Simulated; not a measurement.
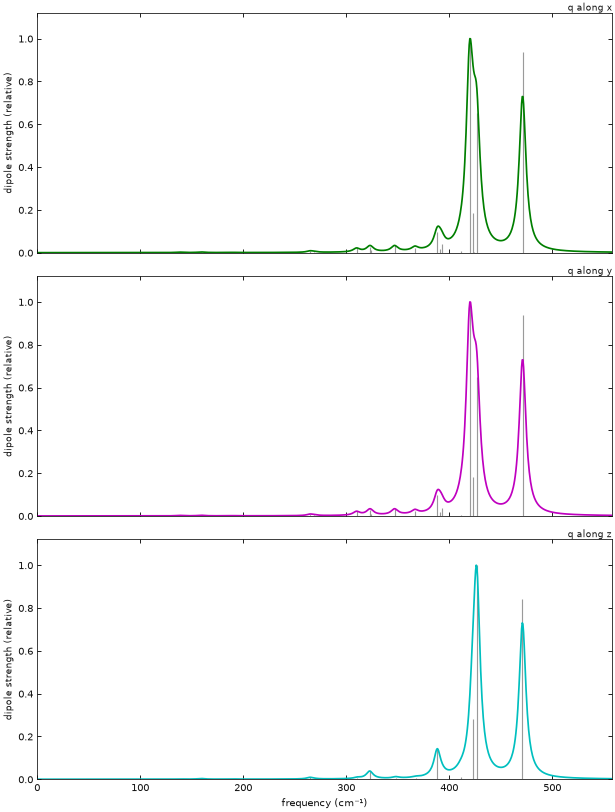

Plotted: polar optical modes, transverse and longitudinal, for each direction of approach to the zone centre. Lines are broadened by Lorentzians of 8 cm⁻¹ full width; each panel is scaled to its strongest line.

Calculation: optical phonons of an insulator on the approach to the zone centre along x, y and z with the field of polar modes, imaginary frequencies are negative; plane waves with PAW datasets. Level: PBE, no spin polarisation.

### For which of these solids was it computed?
A. ZrTi₂O₆, C2 (No. 5), 21.8 Å³/atom
B. Al₅GaP₆, P31m (No. 157), 20.9 Å³/atom
C. Pd₃PtS₈, P-3m1 (No. 164), 23.5 Å³/atom

B, Al₅GaP₆: strongest line at 426.7, highest clear line at 471.2 cm⁻¹. The others give: Pd₃PtS₈, strongest line at 306.6, highest clear line at 321.2 cm⁻¹; ZrTi₂O₆, strongest line at 634.0, highest clear line at 948.9 cm⁻¹.

For Al₅GaP₆, limits of the calculation: response not fully shown to be converged on the k mesh.

Timing: 3 timed runs behind this (PBE phonon) took 3.9 to 7.4 min of wall time each, on 4 threads of Intel Xeon 6975P-C (Granite Rapids) or Intel Xeon Platinum 8488C (Sapphire Rapids). The hosts were shared with other jobs. The program was a development build.
